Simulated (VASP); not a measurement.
Consider BeI$_{2}$.

Input file:

```
  ALGO = Fast
  EDIFF = 1E-7
  ENCUT = 520
  GGA = PE
  ISIF = 2
  ISMEAR = -1
  LASPH = True
  LCHARG = True
  LELF = True
  LREAL = False
  LVHAR = True
  LWAVE = False
  NBANDS = 15
  NELM = 100
  PREC = Accurate
  SIGMA = 0.02
```

Command:

```sh
cat potpaw_PBE.64/Be/POTCAR potpaw_PBE.64/I/POTCAR > POTCAR
mpirun -np 1 vasp_std > vasp.out
```

Below, planes, directions and counts refer to the conventional cell (a = 3.60 Å, b = 3.60 Å, c = 21.21 Å, α = 90.00°, β = 90.00°, γ = 120.00°).

Space group R3m; a generated structure, not necessarily the stable one; changed on purpose from its base cell (epitaxial xy strain -5.0%); computed pressure about 6 GPa in this cell.

Computed with Kohn-Sham DFT of a periodic cell, PBE, VASP PAW PBE potentials, recommended (VASP 6.6.1).

Predict the valence pseudo-density and electron localisation function between the atoms.

Be–I (2.68 Å): the density is about 0.36 e/Å³ at the midpoint; the ELF is about 0.85 at the midpoint.

Does the calculation give a band gap?

It is gapped, with a Kohn–Sham gap of 0.78 eV at the computed k-points (the band edges may lie off the mesh, which would make the gap smaller).

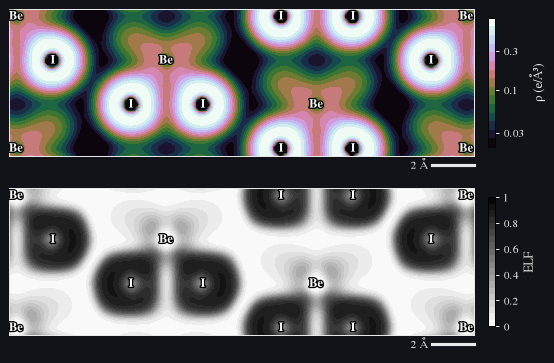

Computed valence pseudo-density and electron localisation function on the (110) plane of the conventional cell, in this order. 

In a PAW calculation such maps are meaningful between the atoms, not at the nuclei.

Timing: the PBE single point behind this (3 atoms in its input) needed 4.9 min (wall time) on one MPI rank of Intel Xeon Platinum 8259CL (Skylake/Cascade Lake). The host was shared with other jobs, which can slow a run.
